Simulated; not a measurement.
# ZnCu2GeS4: the cost of one run

Program: an electronic-structure code. Level of theory: DFT PBEsol, scalar-relativistic, plane waves, PAW. These are calculated values, not measurements.

### Step 1. Starting point

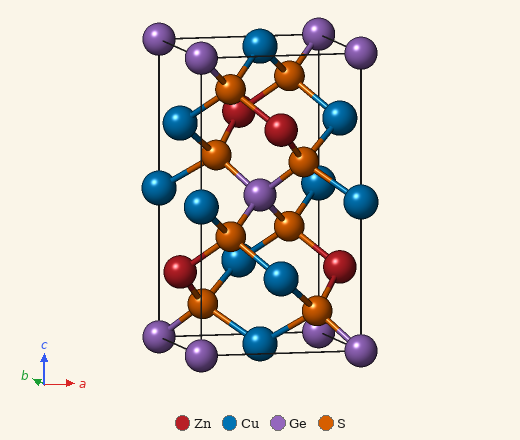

Start, viewed slightly off an axis; zinc red, copper blue, germanium purple, sulfur orange. Atoms on the faces are drawn again on the opposite ones. The cell drawn here is the conventional one.

Coordinates:

```cif
data_structure
_symmetry_space_group_name_H-M 'P 1'
_symmetry_Int_Tables_number 1
_cell_length_a 6.0995
_cell_length_b 6.0995
_cell_length_c 6.0995
_cell_angle_alpha 128.480
_cell_angle_beta 128.480
_cell_angle_gamma 75.849
_cell_volume 135.24
loop_
_atom_site_label
_atom_site_type_symbol
_atom_site_fract_x
_atom_site_fract_y
_atom_site_fract_z
_atom_site_occupancy
Zn1 Zn 0.75000 0.25000 0.50000 1
Cu1 Cu 0.50000 0.50000 0.00000 1
Cu2 Cu 0.25000 0.75000 0.50000 1
Ge1 Ge 0.00000 0.00000 0.00000 1
S1 S 0.08848 0.11632 0.45002 1
S2 S 0.66630 0.63846 0.54998 1
S3 S 0.88368 0.33370 0.97216 1
S4 S 0.36154 0.91152 0.02784 1
```

(A quick probe on a coarse mesh, which set the mesh and smearing, is not shown.)

### Step 3. Coarse relaxation

input.yaml

```yaml
crystal:
  lattice:
    - [-2.65086287, 2.65086287, 4.81145062]
    - [2.65086287, -2.65086287, 4.81145062]
    - [2.65086287, 2.65086287, -4.81145062]
  atoms:
    - { symbol: Zn, position: [0.75, 0.25, 0.5] }
    - { symbol: Cu, position: [0.5, 0.5, 0.0] }
    - { symbol: Cu, position: [0.25, 0.75, 0.5] }
    - { symbol: Ge, position: [0.0, 0.0, 0.0] }
    - { symbol: S, position: [0.088478, 0.116318, 0.450017] }
    - { symbol: S, position: [0.666301, 0.638461, 0.549983] }
    - { symbol: S, position: [0.883682, 0.333699, 0.97216] }
    - { symbol: S, position: [0.361539, 0.911522, 0.02784] }
basis:
  ecutwfc: 420
kpoints:
  mp_grid: { grid: [6, 6, 6] }
hamiltonian:
  xc: pbesol
scf:
  occupations: { method: gaussian, width: 0.1 }
output:
  forces: true
  stress: true
  eigenvalues: true
relax:
  adjacent_minimum: "off"
  f_tol: 0.05
  max_steps: 80
  cell: { stress_tol: 0.5 }
```

Started as:

```console
dft run input.yaml --threads 4 --pin off --max-ram 10240MiB --backend cpu --events-out ev --progress --plain --runs-dir out
```

What time and memory should one allow on 4 threads of Intel Xeon at 2.50GHz (Skylake/Cascade Lake), shared host?

About 88 s, with a peak of 0.7 GiB.
